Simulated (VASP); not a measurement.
# Workfunction calculation of WS2 (part 2 of 2)

Continued. System: WS2 (9 atoms in the cell). Method: Kohn-Sham DFT of a periodic cell, SCAN, VASP PAW PBE potentials, recommended, no spin polarisation (VASP 6.6.1); cutoff 520 eV, 10×10×1 k-mesh, fermi-dirac of 0.05 eV. The run did not end well.

Geometry of the input (Å; fractional positions):
```
3.1530  0.0000  0.0000
-1.5765  2.7306  0.0000
0.0000  0.0000  33.4600
S  0.6667  0.3333  0.2690
S  0.6667  0.3333  0.3628
S  0.3333  0.6667  0.4531
S  0.3333  0.6667  0.5469
S  0.6667  0.3333  0.6372
S  0.6667  0.3333  0.7310
W  0.3333  0.6667  0.3159
W  0.6667  0.3333  0.5000
W  0.3333  0.6667  0.6841
```

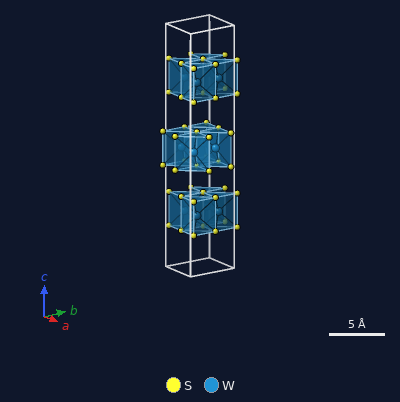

The structure as given in the input (polyhedral view of the 2 × 2 repeat of the cell, with the vacuum cut short, seen slightly off an axis; polyhedra are completed across the faces of the cell).

## Parts of OUTCAR, continued
```
 Free energy of the ion-electron system (eV)
  ---------------------------------------------------
  ext. energy  EPLUGINS =         0.00000000
  ---------------------------------------------------
  free energy    TOTEN  =      -274.54385502 eV

  energy without entropy =     -274.54385492  energy(sigma->0) =     -274.54385497

 E-fermi :   2.0490     XC(G=0):  -6.9113     alpha+bet : -7.2711

 val. band max:        1.4160413964   @ k =   0.0000   0.0000   0.0000
 cond. band min:       2.7963076915   @ k =   0.2000   0.2000   0.0000
 fundamental gap:      1.3802662951
 Fermi energy:         2.0490496547

 k-point     1 :       0.0000    0.0000    0.0000
  band No.  band energies     occupation
      1     -74.1314      2.00000
      2     -74.1314      2.00000
      3     -74.1213      2.00000
      4     -37.8707      2.00000
      5     -37.8707      2.00000
      6     -37.8611      2.00000
      7     -37.6841      2.00000
      8     -37.6841      2.00000
      9     -37.6840      2.00000
     10     -37.6840      2.00000
     11     -37.6799      2.00000
     12     -37.6797      2.00000
     13     -14.8798      2.00000
     14     -14.7827      2.00000
     15     -14.7057      2.00000
     16     -13.1575      2.00000
     17     -12.9796      2.00000
     18     -12.8362      2.00000
     19      -6.3462      2.00000
     20      -5.9604      2.00000
     21      -5.5618      2.00000
     22      -2.1726      2.00000
     23      -2.0888      2.00000
     24      -2.0886      2.00000
     25      -2.0702      2.00000
     26      -2.0702      2.00000
     27      -2.0685      2.00000
     28      -2.0685      2.00000
     29      -1.4308      2.00000
     30      -0.7484      2.00000
     31      -0.7483      2.00000
     32      -0.7178      2.00000
     33      -0.7177      2.00000
     34      -0.7042      2.00000
     35      -0.7041      2.00000
     36      -0.5588      2.00000
     37       0.4594      2.00000
     38       1.0383      2.00000
     39       1.4160      1.99999
     40       4.0650      0.00000
     41       4.0652      0.00000
     42       4.0696      0.00000
     43       4.0699      0.00000
     44       4.0940      0.00000
     45       4.0941      0.00000
     46       4.1452      0.00000

 k-point     2 :       0.1000    0.0000    0.0000
  band No.  band energies     occupation
      1     -74.1292      2.00000
      2     -74.1292      2.00000
      3     -74.1192      2.00000
      4     -37.8631      2.00000
      5     -37.8631      2.00000
      6     -37.8534      2.00000
      7     -37.7251      2.00000
      8     -37.7250      2.00000
      9     -37.7209      2.00000
     10     -37.6934      2.00000
     11     -37.6934      2.00000
     12     -37.6891      2.00000
     13     -14.6973      2.00000
     14     -14.6002      2.00000
     15     -14.5228      2.00000
     16     -13.0825      2.00000
     17     -12.9113      2.00000
     18     -12.7752      2.00000
     19      -6.1342      2.00000
     20      -5.7515      2.00000
     21      -5.3505      2.00000
     22      -2.5457      2.00000
     23      -2.5242      2.00000
     24      -2.5175      2.00000
     25      -2.4616      2.00000
     26      -1.9185      2.00000
     27      -1.9006      2.00000
     28      -1.8975      2.00000
     29      -1.8936      2.00000
     30      -1.5049      2.00000
     31      -1.0255      2.00000
     32      -0.9921      2.00000
     33      -0.9764      2.00000
     34      -0.7021      2.00000
     35      -0.5713      2.00000
     36      -0.1929      2.00000
     37       0.4429      2.00000
     38       0.8870      2.00000
     39       1.1352      2.00000
     40       3.7707      0.00000
     41       3.8285      0.00000
     42       3.9156      0.00000
     43       3.9478      0.00000
     44       3.9572      0.00000
     45       4.0199      0.00000
     46       4.0385      0.00000

 k-point     3 :       0.2000    0.0000    0.0000
  band No.  band energies     occupation
      1     -74.1236      2.00000
      2     -74.1236      2.00000
      3     -74.1136      2.00000
      4     -37.8430      2.00000
      5     -37.8430      2.00000
      6     -37.8332      2.00000
      7     -37.8309      2.00000
      8     -37.8309      2.00000
      9     -37.8270      2.00000
     10     -37.7178      2.00000
     11     -37.7178      2.00000
     12     -37.7135      2.00000
     13     -14.1879      2.00000
     14     -14.0922      2.00000
     15     -14.0152      2.00000
     16     -12.8734      2.00000
     17     -12.7219      2.00000
     18     -12.6072      2.00000
     19      -5.5932      2.00000
     20      -5.2336      2.00000
     21      -4.8431      2.00000
     22      -3.5209      2.00000
     23      -3.4798      2.00000
     24      -3.4400      2.00000
     25      -3.0885      2.00000
     26      -2.7196      2.00000
     27      -2.5012      2.00000
     28      -1.6194      2.00000
     29      -1.5841      2.00000
     30      -1.5579      2.00000
     31      -1.4659      2.00000
     32      -1.4377      2.00000
     33      -1.4302      2.00000
     34      -0.9274      2.00000
     35      -0.6987      2.00000
     36      -0.3399      2.00000
     37       0.1896      2.00000
     38       0.3172      2.00000
     39       0.3590      2.00000
     40       3.1415      0.00000
     41       3.3916      0.00000
     42       3.6510      0.00000
     43       3.7145      0.00000
     44       3.7487      0.00000
     45       3.8319      0.00000
     46       4.0520      0.00000

 k-point     4 :       0.3000    0.0000    0.0000
  band No.  band energies     occupation
      1     -74.1167      2.00000
      2     -74.1167      2.00000
      3     -74.1066      2.00000
      4     -37.9593      2.00000
      5     -37.9593      2.00000
      6     -37.9555      2.00000
      7     -37.8180      2.00000
      8     -37.8180      2.00000
      9     -37.8081      2.00000
     10     -37.7477      2.00000
     11     -37.7477      2.00000
     12     -37.7435      2.00000
     13     -13.4696      2.00000
     14     -13.3810      2.00000
     15     -13.3094      2.00000
     16     -12.5820      2.00000
     17     -12.4626      2.00000
     18     -12.3811      2.00000
     19      -5.2907      2.00000
     20      -5.0939      2.00000
     21      -4.9257      2.00000
     22      -4.2331      2.00000
     23      -4.1217      2.00000
     24      -3.8140      2.00000
     25      -3.7467      2.00000
     26      -3.4896      2.00000
     27      -3.4645      2.00000
     28      -2.1877      2.00000
     29      -2.1468      2.00000
     30      -2.1236      2.00000
     31      -1.2916      2.00000
     32      -1.0688      2.00000
     33      -0.9482      2.00000
     34      -0.8966      2.00000
     35      -0.8682      2.00000
     36      -0.7991      2.00000
     37      -0.4115      2.00000
     38      -0.3063      2.00000
     39      -0.2440      2.00000
     40       3.2206      0.00000
     41       3.5037      0.00000
     42       3.5657      0.00000
     43       3.6446      0.00000
     44       3.7123      0.00000
     45       3.8468      0.00000
     46       4.5241      0.00000

 k-point     5 :       0.4000    0.0000    0.0000
  band No.  band energies     occupation
      1     -74.1111      2.00000
      2     -74.1111      2.00000
      3     -74.1010      2.00000
      4     -38.0611      2.00000
      5     -38.0611      2.00000
      6     -38.0576      2.00000
      7     -37.7977      2.00000
      8     -37.7977      2.00000
      9     -37.7877      2.00000
     10     -37.7718      2.00000
     11     -37.7718      2.00000
     12     -37.7677      2.00000
     13     -12.7669      2.00000
     14     -12.6962      2.00000
     15     -12.6409      2.00000
     16     -12.3045      2.00000
     17     -12.2265      2.00000
     18     -12.1856      2.00000
     19      -5.8712      2.00000
     20      -5.7548      2.00000
     21      -5.6575      2.00000
     22      -4.5520      2.00000
     23      -4.4673      2.00000
     24      -4.3134      2.00000
     25      -4.0157      2.00000
     26      -3.7369      2.00000
     27      -3.5207      2.00000
     28      -2.5743      2.00000
     29      -2.5316      2.00000
     30      -2.5072      2.00000
     31      -1.4864      2.00000
     32      -1.3359      2.00000
     33      -1.1736      2.00000
     34      -0.5906      2.00000
     35      -0.5128      2.00000
     36      -0.4605      2.00000
     37      -0.4577      2.00000
     38      -0.3219      2.00000
     39      -0.2265      2.00000
     40       3.8050      0.00000
     41       3.8263      0.00000
     42       3.8473      0.00000
     43       3.8809      0.00000
     44       3.9978      0.00000
     45       4.1920      0.00000
     46       4.9243      0.00000

 [... the levels of 8 k-points are left out ...]

 k-point    14 :       0.3000    0.3000    0.0000
  band No.  band energies     occupation
      1     -74.1066      2.00000
      2     -74.1066      2.00000
      3     -74.0965      2.00000
      4     -38.0139      2.00000
      5     -38.0139      2.00000
      6     -38.0102      2.00000
      7     -37.9245      2.00000
      8     -37.9245      2.00000
      9     -37.9207      2.00000
     10     -37.7814      2.00000
     11     -37.7813      2.00000
     12     -37.7712      2.00000
     13     -12.1216      2.00000
     14     -12.0891      2.00000
     15     -12.0691      2.00000
     16     -12.0011      2.00000
     17     -11.9627      2.00000
     18     -11.9594      2.00000
     19      -5.2535      2.00000
     20      -5.1893      2.00000
     21      -5.1279      2.00000
     22      -5.1034      2.00000
     23      -5.0651      2.00000
     24      -5.0646      2.00000
     25      -3.7280      2.00000
     26      -3.6999      2.00000
     27      -3.6923      2.00000
     28      -3.3342      2.00000
     29      -3.2916      2.00000
     30      -3.0811      2.00000
     31      -2.8178      2.00000
     32      -2.5600      2.00000
     33      -2.5464      2.00000
     34      -1.5876      2.00000
     35      -1.5332      2.00000
     36      -1.3796      2.00000
     37       0.6557      2.00000
     38       0.7354      2.00000
     39       0.8021      2.00000
     40       3.0602      0.00000
     41       3.0793      0.00000
     42       3.0888      0.00000
     43       4.0033      0.00000
     44       4.4173      0.00000
     45       4.8689      0.00000
     46       4.8742      0.00000

------------------------ aborting loop EDIFF was not reached (unconverged)  ----------------------------

  FORCE on cell =-STRESS in cart. coord.  units (eV):
  Direction    XX          YY          ZZ          XY          YZ          ZX
  --------------------------------------------------------------------------------------
  -------------------------------------------------------------------------------------
  Total        7.9145043      7.9145043      5.4124441      0.0000000      0.0000000      0.0000000
  in kB       44.0179478     44.0179478     30.1022872      0.0000000      0.0000000      0.0000000
  external PRESSURE =      39.3793943 kB  Pullay stress =       0.0000000 kB

 VOLUME and BASIS-vectors are now :
 -----------------------------------------------------------------------------
  energy-cutoff  :      520.00
  volume of cell :      288.07
      direct lattice vectors                 reciprocal lattice vectors
     3.153000000  0.000000000  0.000000000     0.317158262  0.183111408  0.000000000
    -1.576500000  2.730578098  0.000000000     0.000000000  0.366222816  0.000000000
     0.000000000  0.000000000 33.460000000     0.000000000  0.000000000  0.029886432

 POSITION                                       TOTAL-FORCE (eV/Angst)
 -----------------------------------------------------------------------------------
      1.57650      0.91019      9.00000        -0.000000      0.000000     -0.195533
      1.57650      0.91019     12.14000         0.000000     -0.000000      0.119757
     -0.00000      1.82039     15.16000         0.000000      0.000000     -0.151982
     -0.00000      1.82039     18.30000         0.000000     -0.000000      0.151982
      1.57650      0.91019     21.32000         0.000000      0.000000     -0.119757
      1.57650      0.91019     24.46000        -0.000000      0.000000      0.195533
     -0.00000      1.82039     10.57000        -0.000000     -0.000000     -0.043962
      1.57650      0.91019     16.73000        -0.000000      0.000000     -0.000000
     -0.00000      1.82039     22.89000         0.000000     -0.000000      0.043962
 -----------------------------------------------------------------------------------
    total drift:                               -0.000002      0.000001     -0.000000

  FREE ENERGIE OF THE ION-ELECTRON SYSTEM (eV)
  ---------------------------------------------------
  free  energy   TOTEN  =      -274.5438550155 eV

  energy  without entropy=     -274.5438549174  energy(sigma->0) =     -274.54385497
```

## CONTCAR
```
WS2
   1.00000000000000
     3.1530000000000000    0.0000000000000000    0.0000000000000000
    -1.5765000000000000    2.7305780981000001    0.0000000000000000
     0.0000000000000000    0.0000000000000000   33.4600000000000009
  S               W
     6     3
Direct
     0.6666666667000030    0.3333333332999970    0.2689778840000017
     0.6666666667000030    0.3333333332999970    0.3628212790999967
     0.3333333332999970    0.6666666667000030    0.4530783025000034
     0.3333333332999970    0.6666666667000030    0.5469216974999966
     0.6666666667000030    0.3333333332999970    0.6371787209000033
     0.6666666667000030    0.3333333332999970    0.7310221159999983
     0.3333333332999970    0.6666666667000030    0.3158995816000001
     0.6666666667000030    0.3333333332999970    0.5000000000000000
     0.3333333332999970    0.6666666667000030    0.6841004183999999

  0.00000000E+00  0.00000000E+00  0.00000000E+00
  0.00000000E+00  0.00000000E+00  0.00000000E+00
  0.00000000E+00  0.00000000E+00  0.00000000E+00
  0.00000000E+00  0.00000000E+00  0.00000000E+00
  0.00000000E+00  0.00000000E+00  0.00000000E+00
  0.00000000E+00  0.00000000E+00  0.00000000E+00
  0.00000000E+00  0.00000000E+00  0.00000000E+00
  0.00000000E+00  0.00000000E+00  0.00000000E+00
  0.00000000E+00  0.00000000E+00  0.00000000E+00
```

## Outcome

```tsv
quantity	value
outcome	not converged
electrons treated	78
free energy	−274.5439 eV
Fermi energy of the self-consistent step	2.049 eV
gap on the k-point mesh	1.38 eV
largest force (length of the vector)	0.196 eV/Å
wall time	25 min
peak memory	0.44 GiB
```

## Diagnosis

The run did not converge. Its last values aren't those of a finished run.

Hardware: one MPI rank of Intel Xeon Platinum 8488C (Sapphire Rapids). The host was shared with other jobs.
